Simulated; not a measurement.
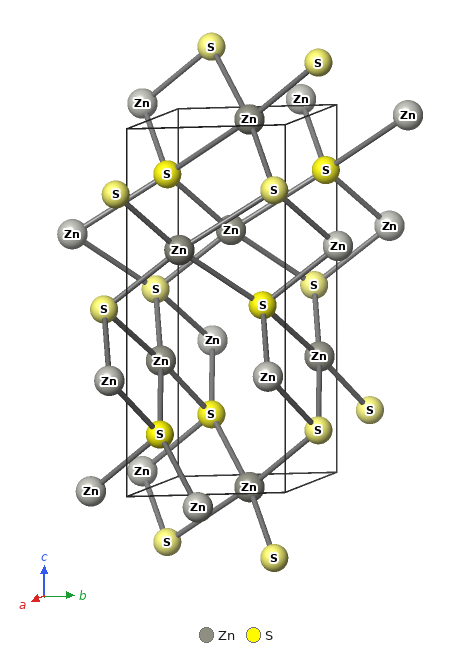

The image is a ball-and-stick drawing of a crystal, viewed slightly off an axis. The frame is the conventional unit cell; atoms at its boundary are shown with their periodic copies. Atoms just outside the outline that bond to atoms inside are added, in fainter colours. Cell: a = 3.78 Å, b = 3.78 Å, c = 8.68 Å, α = 90.00°, β = 90.00°, γ = 120.00°.

Note that this is a generated cell, made by putting these elements into a known structure type (the compound may or may not exist in this form), and that it hasn't been relaxed. A calculation with the program used it as input.

Question: Caption:

Answer: The structure is one of ZnS. The structure has P3_121 (No. 152) symmetry and a primitive hexagonal lattice. It has 6 atoms to the cell (3 Zn, 3 S). About every Zn there are four S in a distorted square planar arrangement at about 2.3 to 2.7 Å. The coordination shell of S holds four Zn at about 2.3 to 2.7 Å. The bonds build a three-dimensional framework.

Run with an electronic-structure code, DFT, PAW plane waves, r2SCAN and these settings: a basis cut at 500 eV, k-grid 8×8×3, cold smearing of 0.011 eV, no spin polarisation.

Question: Classify it as metallic or gapped, with the value.

Answer: A semiconductor at this level, with a gap of 0.75 eV on the k-mesh.

Question: How charged are the atoms, by the Bader scheme?

Answer: Zn +1.00 e; S -1.00 e.

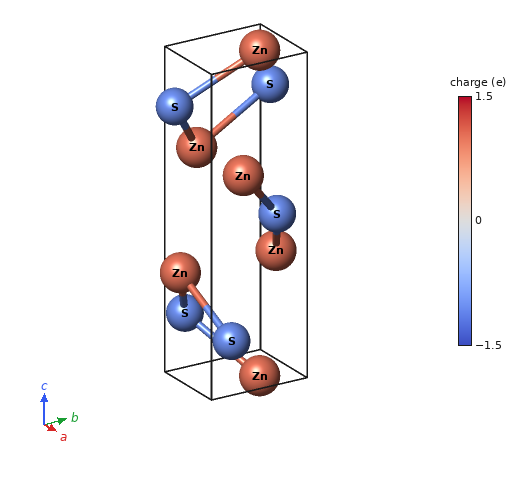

The atoms coloured by those charges. The run's cell of 6 atoms is drawn, so axes and origin can differ from the first picture.

Question: Is this an equilibrium geometry for the method given?

Answer: No. The largest force is 1.22 eV/Å, on S. The pressure is -0.9 GPa. The stress isn't hydrostatic: its largest component is 6.4 GPa in size.

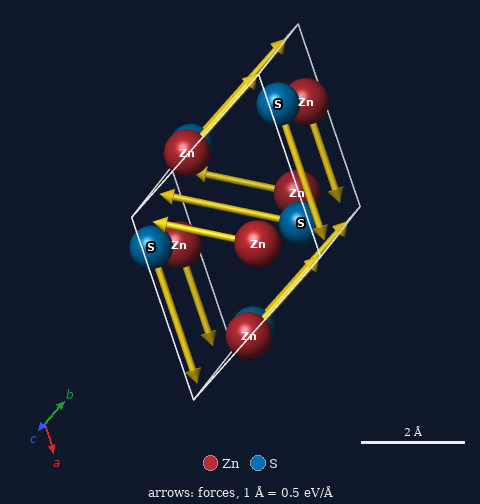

The forces as arrows. The run's cell of 6 atoms is drawn, so axes and origin can differ from the first picture.

The run behind this (6 atoms in its input) needed 86 s of wall time on one thread of Intel Xeon Platinum 8488C (Sapphire Rapids). The command was `dft run input.yaml --threads 1 --pin off --max-ram 2560MiB --backend cpu --events-out ev --progress --plain --runs-dir out`. The host was shared, and the program was a development build.
